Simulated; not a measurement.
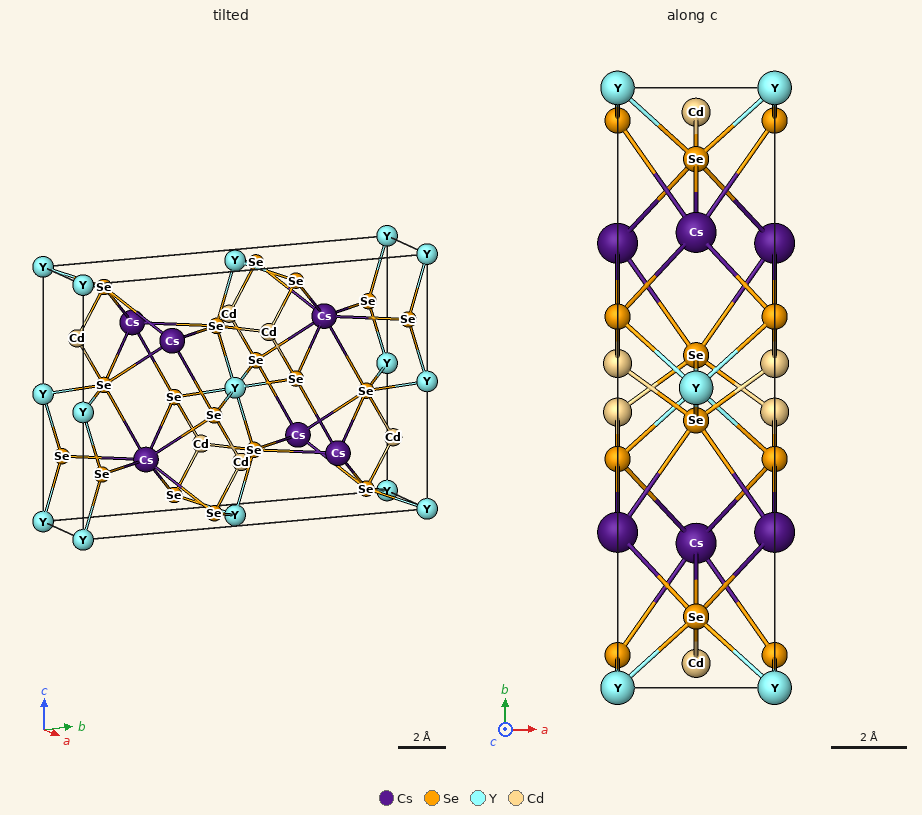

The structure above is drawn in ball-and-stick style and viewed slightly off an axis and along the c axis. Thin lines show the conventional unit cell, with boundary atoms drawn in all their periodic places. Cell: a = 4.22 Å, b = 16.13 Å, c = 11.15 Å, α = 90.00°, β = 90.00°, γ = 90.00°.

The structure is a generated cell, made by putting these elements into a known structure type (the compound may or may not exist in this form); no relaxation was done. A calculation with the program used it as input.

Give a description of the structure.

Answer. The solid is CsYCdSe₃. Space group: Cmcm (No. 63). Lattice: base-centred orthorhombic. With Z = 4, the cell contains 4 Cs, 4 Y, 4 Cd, 12 Se. The Cs atoms are each bonded to eight Se at about 3.7 to 4.0 Å. Each Y atom is coordinated by six Se in an octahedral arrangement at about 2.9 Å. Cd is coordinated by four Se in a distorted tetrahedral arrangement at about 2.5 to 2.6 Å. Se takes two kinds of site: 8f with three Cs, two Y and one Cd in a distorted octahedral arrangement (about 3.8 to 4.0 Å to Cs, 2.9 Å to Y, 2.5 Å to Cd); 4c with two Cs, two Y and two Cd (about 3.7 Å to Cs, 2.9 Å to Y, 2.6 Å to Cd). With all bonds counted the structure is a three-dimensional framework. Leaving out the bonds to Cs, what remains is YCdSe3 layers parallel to (010).

All computed values are from DFT, PAW plane waves, LDA. Settings: a kinetic-energy cutoff of 420 eV, k-points about 0.26 Å⁻¹ apart, Gaussian smearing of 0.024 eV, no spin polarisation.

Is the electronic structure metallic or gapped?

Answer. A semiconductor at this level, with a gap of 2.01 eV on the k-mesh.

State the Bader charges by element.

Answer. Cs +0.78 e; Y +1.83 e; Cd +0.49 e; Se -1.06 to -0.99 e.

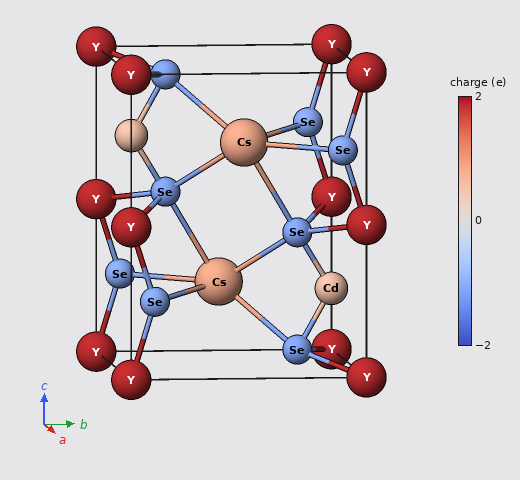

The atoms coloured by those charges. The run's cell of 12 atoms is drawn, so axes and origin can differ from the first picture.

Does the calculation find this structure at rest?

Answer. No. The largest force is 0.87 eV/Å, on Se. The pressure is -1.2 GPa, so the cell would contract.

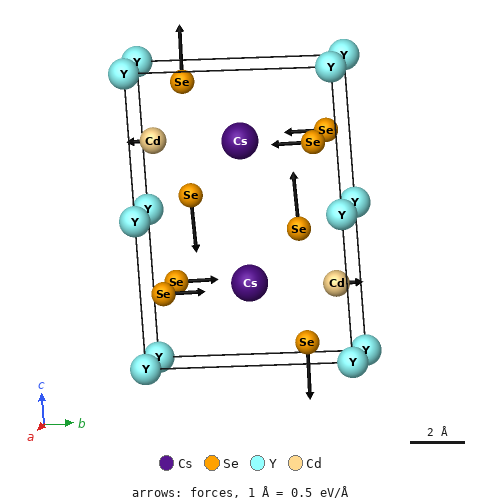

The forces as arrows. The run's cell of 12 atoms is drawn, so axes and origin can differ from the first picture.

The run behind this (12 atoms in its input) took 3.1 min (wall time) on one thread (processor not recorded). The program was a development build.
